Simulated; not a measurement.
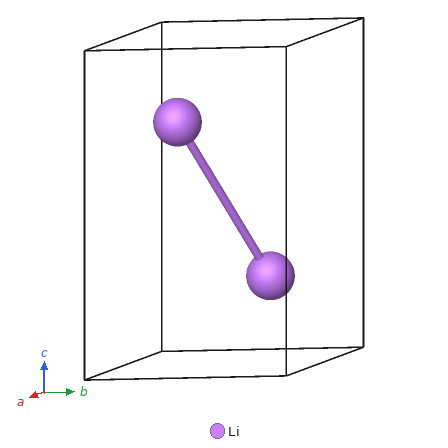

System: Li, space group P6_3/mmc (No. 194). The picture shows the conventional cell.

The given structure:
```
Li
1.0
     3.05442    0.00000    0.00000
    -1.52721    2.64521    0.00000
     0.00000    0.00000    4.99520
Li
2
Direct
  0.33333 0.66667 0.25000
  0.66667 0.33333 0.75000
```

One of the inputs:
```
crystal:
  lattice:
    - [3.0544211486, 0.0, 0.0]
    - [-1.5272105743, 2.6452063085, 0.0]
    - [0.0, 0.0, 4.9952014061]
  atoms:
    - { symbol: Li, position: [0.3333333333, 0.6666666667, 0.25] }
    - { symbol: Li, position: [0.6666666667, 0.3333333333, 0.75] }
kpoints:
  mp_grid: { grid: [16, 16, 9] }
  band_path:
    path:
      - [0.0, 0.0, 0.0]
      - [0.5, 0.0, 0.0]
      - [0.3333333333, 0.3333333333, 0.0]
      - [0.0, 0.0, 0.0]
      - [0.0, 0.0, 0.5]
      - [0.5, 0.0, 0.5]
      - [0.3333333333, 0.3333333333, 0.5]
      - [0.0, 0.0, 0.5]
      - [0.5, 0.0, 0.5]
    npoints: 14
scf:
  occupations: { method: fermi_dirac, width: 0.05 }
hamiltonian:
  xc: pbe
  pseudopotentials: { kind: paw }
output:
  forces: true
  stress: true
  eigenvalues: true
  efg: { contact_densities: true }
  populations: true
  bader: true
  dos: { projected: true, de: 0.2, e_range: [-14, 8] }
  write_density: true
  write_potential: true
  elf: true
  volumetric_format: npy
```

Command:
```bash
dft run input.yaml --threads 1 --pin off --max-ram 2048MiB --backend cpu --events-out ev --progress --plain --runs-dir out
```

Computed with an electronic-structure code: periodic Kohn-Sham DFT of a crystal at fixed atoms, scaled to the stated factor times the given cell; pressure positive in compression. Level: PBE.

method frozen-core PAW; relativity scalar; k mesh 16×16×9; occupations Fermi–Dirac; smearing width 0.05 eV; wave cutoff 420 eV; PAW set soft_2.

V(given) is 20.18 Å³/atom.

What does the calculation give for the pressure against V/V(given)? The V/V(given) takes the values 0.941, 0.970, 1.000, 1.030, 1.060.

The pressure falls from 0.968 GPa at V/V(given) 0.941 to −0.715 GPa at 1.060, and changes sign near 1.002. The volume at zero pressure from a fit of the pressures is 20.2 Å³/atom. The bulk modulus from that fit is 13.9 GPa.

```csv
V/V(given),pressure (GPa)
0.941,0.968
0.970,0.468
1.000,0.022
1.030,-0.370
1.060,-0.715
```

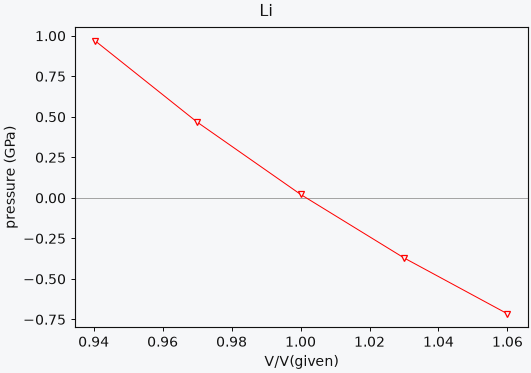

Caveats: the atomic fractions, and in a volume scan the shape, are frozen while scaling, which makes layered, chain and framework solids too stiff.

Time and hardware: 5 timed runs behind this (inputs of 2 atoms) needed 1.5 to 84 s of wall time each (median 2.1 s), on one thread of AMD EPYC 9R14 (Zen 4). The hosts were shared with other jobs. The program was a development build.
